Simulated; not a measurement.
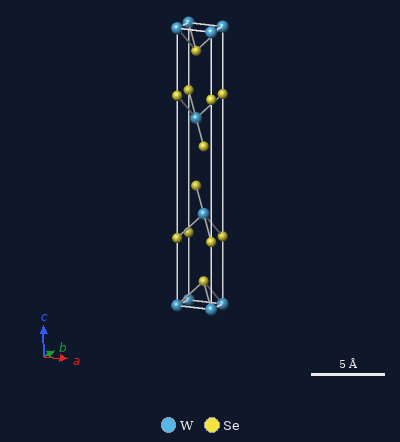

Figure 1. The input geometry of the first run (ball-and-stick view of the cell 3 times as large as that of the calculation, set on its symmetry axes, seen slightly off an axis). Near neighbours in the crystal (not all of them lie inside the picture): W has 6 Se at 2.55 Å; Se has 3 W at 2.55 Å.

**Two runs on WSe2**

System: WSe2 (R-3m, 3 atoms in the cell).
Method of the first run: DFT, r2SCAN+rVV10, plane waves, PAW, no spin polarisation.

The structure was built on a prototype by a generator. The geometry comes from this level: pbe-d3bj. Text and figures count atoms from 1; the logs count them from 0 in places.

**Input, the first run**
```yaml
crystal:
  lattice:
    - [1.6246448565, 0.9379891452, 6.393437801]
    - [-1.6246448565, 0.9379891452, 6.393437801]
    - [0.0, -1.8759782905, 6.393437801]
  atoms:
    - { symbol: W, position: [0.0, 0.0, 0.0] }
    - { symbol: Se, position: [0.2432560859, 0.2432560859, 0.2432560859] }
    - { symbol: Se, position: [0.7567439141, 0.7567439141, 0.7567439141] }
kpoints:
  mp_grid: { grid: [8, 8, 8] }
hamiltonian:
  xc: r2scan
  dispersion: rvv10
scf:
  occupations: { method: fermi_dirac, width: 0.02 }
relax:
  f_tol: 0.005
  cell: {}
```

Command:
```bash
dft run input.yaml --threads 2 --pin off --max-ram 2211MiB --backend cpu --events-out ev --progress --plain --runs-dir out
```

Hardware: 2 threads of AMD EPYC (Zen 5), 128 GiB of memory available, shared host.

**Output, shortened to warnings, some set-up lines, iterations and results (the first run)**
```
Basis set: ecut = 500 eV, 1457 PW (Γ), FFT grids on a1−a3, a2−a3, a3, exchange–correlation on 108×108×240 points (64 copies of the dense FFT grid, shifted against one another)
Symmetry: 12 space group operations
k-points: 65 of 512
Initial density: superposition of atomic densities (neutral atoms: chi_scale 0, normalization atom), corrected by the library's trained network
[...]
SCF iter   1: F=—  HF=-21349.098833 eV  |F-HF|=—  |Δ(HF+E_count)|=         —  Δρ=5.26e-3  dr2=6.69e-2  dr2_τ=3.63e-2  ethr=1.77e-3  ⟨swp⟩=6.1  Hψ=7369  notcnv=0
SCF iter   2: F=—  HF=-21349.141829 eV  |F-HF|=—  |Δ(HF+E_count)|=   4.30e-2  Δρ=2.98e-3  dr2=1.51e-2  dr2_τ=1.67e-3  ethr=1.45e-4  ⟨swp⟩=3.3  Hψ=3865  notcnv=0  defer=37
SCF iter   3: F=—  HF=-21349.139902 eV  |F-HF|=—  |Δ(HF+E_count)|=   1.93e-3  Δρ=8.76e-4  dr2=1.45e-3  dr2_τ=1.93e-5  ethr=3.29e-5  ⟨swp⟩=2.2  Hψ=3512  notcnv=0  defer=37
SCF iter   4: F=—  HF=-21349.139932 eV  |F-HF|=—  |Δ(HF+E_count)|=   3.02e-5  Δρ=1.85e-4  dr2=2.50e-5  dr2_τ=2.18e-6  ethr=3.16e-6  ⟨swp⟩=2.0  Hψ=2513  notcnv=0  defer=37
SCF iter   5: F=—  HF=-21349.139950 eV  |F-HF|=—  |Δ(HF+E_count)|=   1.76e-5  Δρ=7.09e-5  dr2=2.81e-6  dr2_τ=2.84e-7  ethr=5.44e-8  ⟨swp⟩=2.4  Hψ=3258  notcnv=0  defer=37
[... 61 lines ...]
SCF iter   3: F=—  HF=-21349.158977 eV  |F-HF|=—  |Δ(HF+E_count)|=   4.35e-9  Δρ=1.84e-6  dr2=3.06e-9  dr2_τ=1.08e-9  ethr=1.96e-11  ⟨swp⟩=2.1  Hψ=3337  notcnv=0
SCF iter   4: F=—  HF=-21349.158977 eV  |F-HF|=—  |Δ(HF+E_count)|=  5.64e-10  Δρ=6.37e-7  dr2=3.61e-10  dr2_τ=2.50e-12  ethr=6.66e-12  ⟨swp⟩=2.1  Hψ=2218  notcnv=0
SCF iter   5: F=-21349.158977 eV  HF=-21349.158977 eV  |F-HF|=0.00e0  |Δ(HF+E_count)|=  1.31e-10  Δρ=1.31e-7  dr2=1.27e-11  dr2_τ=1.70e-13  ethr=1.00e-12  ⟨swp⟩=5.0  Hψ=8859  …
SCF 9 converged in 5 iterations: F = -21349.158977 eV  dr2 = 1.27e-11
relax step   9: F+E_penalty+E_count = -21349.15897717 eV  Δ(F+E_penalty+E_count) = -4.920e-4 eV  max|allowed force component| = 1.445e-4 eV/Å  Δτ_max = 0.0000 Å  P = +0.005 …
basis re-selected at this cell: Δ(F+E_penalty+E_count) = -4.920e-4 eV, ΔP = +0.004 GPa vs the last step (what re-selecting the basis moved, of the pressure what is left beyond the Pulay correction that the steps carried, after the strain that the cell walked since its last selection, with what the …
SCF converged after 5 iterations
Free energy (F): -21349.158977 eV
Harris-Foulkes:  -21349.158977 eV  (|F-HF|=0.00e0)
Internal energy: -21349.157026 eV  (E = F + TS)
E sigma→0 (E₀):  -21349.158002 eV
Entropy (-TS):   -0.001951 eV (-0.650 meV/atom)
Fermi energy:    13.308333 eV
--- Per-component energies (eV) ---
  E_band       = -883.441768
  E_kinetic    = 689.601437
  E_local      = -5634.921840  (includes V_loc(G=0)·N_el)
  E_nonlocal   = -1187.385638
  E_hartree    = 2708.959078
  E_xc         = -440.533568
  E_vxc        = -470.978549  (∫ρ·V_xc dr)
  E_paw        = -12444.321820  (= ΣΔE_a)
  E_vpaw       = 278.524499  (= ΣTr[D̂ρ^β])
  E_aug_tail   = -0.000455  (compensation charges beyond the density's cutoff)
  E_vtau       = 23.800562  (kinetic-family band-sum trace: ∫τ·v_τ [+ j·A + Jᵃ·Aᵃ] dr)
  E_ewald      = -5036.436731
  E_core_change = -4.117489  (= ΣΔE_core)
  E_smearing   = -0.001951  (= −TS)
  E_closure    = 0.000000  (closes the sum)
  Σ components = -21349.158977   (vs F -21349.158977, Δ=0.00e0)
--- Forces (eV/Å), atoms counted from 1 ---
  atom   1  W      0.00000000     0.00000000     0.00000000
  atom   2  Se    -0.00000000     0.00000000    -0.00014447
  atom   3  Se    -0.00000000    -0.00000000     0.00014447
  max |Σ_I F_I| component: 5.78e-19 eV/Å
--- Stress (GPa, compression-positive) ---
        0.004694       0.000000       0.000000
        0.000000       0.004694      -0.000000
        0.000000      -0.000000       0.007048
  P = ⅓ Tr σ = 0.0055 GPa (0.055 kbar)
--- Relaxed structure (8 steps of the walk, 7 accepted, 1 SCFs on fresh bases) ---
  F+E_penalty+E_count = -21349.15897717 eV   max|allowed force component| = 1.445e-4 eV/Å   (the final SCF, on the basis selected at the relaxed cell)
  cell:  # Å, volume = 60.7792 Å³
    - [1.6433003450176766, 0.9487598965384225, 6.497266994034161]
    - [-1.6433003450176766, 0.9487598965384225, 6.497266994034161]
    - [6.559339212323753e-18, -1.897519793127657, 6.497266994026742]
  atoms:
[...]
```

The input of the second run differs as follows (lines with − go, lines with + come):
```diff
-  xc: r2scan
-  dispersion: rvv10
+  xc: pbe
+  dispersion: d4
```

What does this change do to the results?

The total energies belong to different models, so their difference says nothing on which is more stable or more accurate. The volume per atom goes from 20.26 to 19.35 Å³. The functional changes from r2SCAN to PBE. The SCF takes 23 iterations over all geometry steps against 53. The default cutoff goes from 500 to 420 eV with the change. On the same kind of shared host the second run took about 0.11 times as long.

**Output, shortened to warnings, some set-up lines, iterations and results (the second run)**
```
Basis set: ecut = 420 eV, 1179 PW (Γ), FFT grids on a1−a3, a2−a3, a3, exchange–correlation on 48×48×90 points (8 copies of the dense FFT grid, shifted against one another)
Symmetry: 12 space group operations
k-points: 65 of 512
Initial density: superposition of atomic densities (neutral atoms: chi_scale 0, normalization atom), corrected by the library's trained network
[...]
SCF iter   1: F=—  HF=-21325.348041 eV  |F-HF|=—  |Δ(HF+E_count)|=         —  Δρ=3.01e-3  dr2=1.58e-2  ethr=1.77e-3  ⟨swp⟩=6.1  Hψ=7414  notcnv=0
SCF iter   2: F=—  HF=-21325.348532 eV  |F-HF|=—  |Δ(HF+E_count)|=   4.92e-4  Δρ=1.51e-3  dr2=3.75e-3  ethr=3.43e-5  ⟨swp⟩=2.3  Hψ=3051  notcnv=0  defer=38
SCF iter   3: F=—  HF=-21325.348041 eV  |F-HF|=—  |Δ(HF+E_count)|=   4.91e-4  Δρ=3.41e-4  dr2=2.30e-4  ethr=8.15e-6  ⟨swp⟩=2.0  Hψ=2534  notcnv=0  defer=38
SCF iter   4: F=—  HF=-21325.348025 eV  |F-HF|=—  |Δ(HF+E_count)|=   1.63e-5  Δρ=8.90e-5  dr2=7.96e-6  ethr=4.99e-7  ⟨swp⟩=2.0  Hψ=2265  notcnv=0  defer=38
SCF iter   5: F=—  HF=-21325.348010 eV  |F-HF|=—  |Δ(HF+E_count)|=   1.47e-5  Δρ=1.99e-5  dr2=3.27e-7  ethr=1.73e-8  ⟨swp⟩=2.0  Hψ=2336  notcnv=0  defer=38
[... 21 lines ...]
SCF iter   2: F=—  HF=-21325.349060 eV  |F-HF|=—  |Δ(HF+E_count)|=   9.46e-6  Δρ=1.66e-6  dr2=1.50e-9  ethr=2.23e-11  ⟨swp⟩=3.1  Hψ=3859  notcnv=0
SCF iter   3: F=—  HF=-21325.349060 eV  |F-HF|=—  |Δ(HF+E_count)|=   1.90e-9  Δρ=6.63e-7  dr2=3.93e-10  ethr=3.26e-12  ⟨swp⟩=2.0  Hψ=3317  notcnv=0
SCF iter   4: F=-21325.349060 eV  HF=-21325.349060 eV  |F-HF|=3.64e-12  |Δ(HF+E_count)|=  1.02e-10  Δρ=1.56e-7  dr2=9.01e-12  ethr=1.00e-12  ⟨swp⟩=4.5  Hψ=9482  notcnv=0
SCF 4 converged in 4 iterations: F = -21325.349060 eV  dr2 = 9.01e-12
relax step   4: F+E_penalty+E_count = -21325.34906039 eV  Δ(F+E_penalty+E_count) = +7.329e-5 eV  max|allowed force component| = 3.229e-3 eV/Å  Δτ_max = 0.0000 Å  P = -0.007 …
basis re-selected at this cell: Δ(F+E_penalty+E_count) = +7.329e-5 eV, ΔP = +0.000 GPa vs the last step (what re-selecting the basis moved, of the pressure what is left beyond the Pulay correction that the steps carried, after the strain that the cell walked since its last selection, with what the …
SCF converged after 4 iterations
Free energy (F): -21325.349060 eV
Harris-Foulkes:  -21325.349060 eV  (|F-HF|=3.64e-12)
Internal energy: -21325.347210 eV  (E = F + TS)
E sigma→0 (E₀):  -21325.348135 eV
Entropy (-TS):   -0.001850 eV (-0.617 meV/atom)
Fermi energy:    14.228745 eV
--- Per-component energies (eV) ---
  E_band       = -803.454374
  E_kinetic    = 689.602503
  E_local      = -5307.574612  (includes V_loc(G=0)·N_el)
  E_nonlocal   = -1189.055473
  E_hartree    = 2564.531838
  E_xc         = -476.372589
  E_vxc        = -436.630545  (∫ρ·V_xc dr)
  E_paw        = -12386.058969  (= ΣΔE_a)
  E_vpaw       = 311.141450  (= ΣTr[D̂ρ^β])
  E_aug_tail   = -0.001273  (compensation charges beyond the density's cutoff)
  E_ewald      = -5218.884130
  E_disp       = -1.534506  (pairwise vdW)
  E_smearing   = -0.001850  (= −TS)
  E_closure    = 0.000000  (closes the sum)
  Σ components = -21325.349060   (vs F -21325.349060, Δ=0.00e0)
--- Forces (eV/Å), atoms counted from 1 ---
  atom   1  W     -0.00000000     0.00000000     0.00000000
  atom   2  Se     0.00000000     0.00000000    -0.00322923
  atom   3  Se    -0.00000000    -0.00000000     0.00322923
  max |Σ_I F_I| component: 5.78e-19 eV/Å
--- Stress (GPa, compression-positive) ---
       -0.012767       0.000000       0.000000
        0.000000      -0.012767      -0.000000
        0.000000      -0.000000       0.004787
  P = ⅓ Tr σ = -0.0069 GPa (-0.069 kbar)
--- Relaxed structure (3 steps of the walk, 2 accepted, 1 SCFs on fresh bases) ---
  F+E_penalty+E_count = -21325.34906039 eV   max|allowed force component| = 3.229e-3 eV/Å   (the final SCF, on the basis selected at the relaxed cell)
  cell:  # Å, volume = 58.0596 Å³
    - [1.6211942784706492, 0.9359969530670862, 6.376949179304217]
    - [-1.6211942784706492, 0.9359969530670862, 6.376949179304217]
    - [-1.1127256093700272e-18, -1.8719939061840434, 6.376949179296896]
  atoms:
    - { symbol: W, position: [3.737517395457133e-31, 3.7381471640363178e-31, -7.475661421633032e-31] }
[...]
```

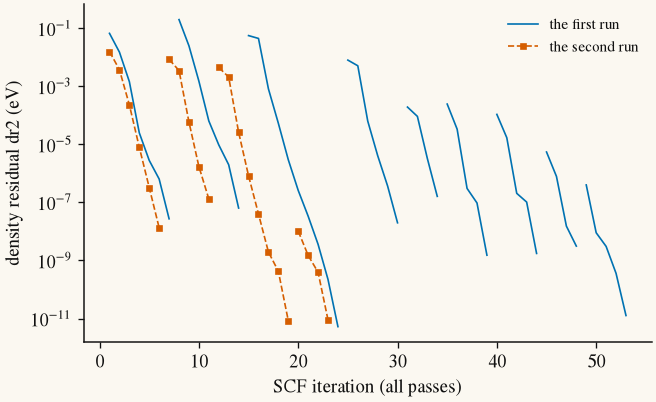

Figure 2. Convergence of the two runs: density residual dr2 against the SCF iteration. A break in a curve parts two SCF passes. The first run takes 53 iterations in all, and the second run takes 23.

**The two runs side by side**

| quantity | the first run | the second run |
| --- | --- | --- |
| outcome | converged | converged |
| free energy per atom (eV) | −7116.3863 | −7108.4497 |
| energy per atom, smearing taken to zero (eV) | −7116.3860 | −7108.4494 |
| pressure (GPa) | 0.01 | −0.01 |
| volume per atom (Å³) | 20.26 | 19.35 |
| largest force (eV/Å) | 0.000 | 0.003 |
| SCF iterations | 53 | 23 |
| irreducible k-points | 65 | 65 |
| wall time (shared host) | 37 s | 4.1 s |

For both runs: Spin–orbit coupling is left out, which matters for W.
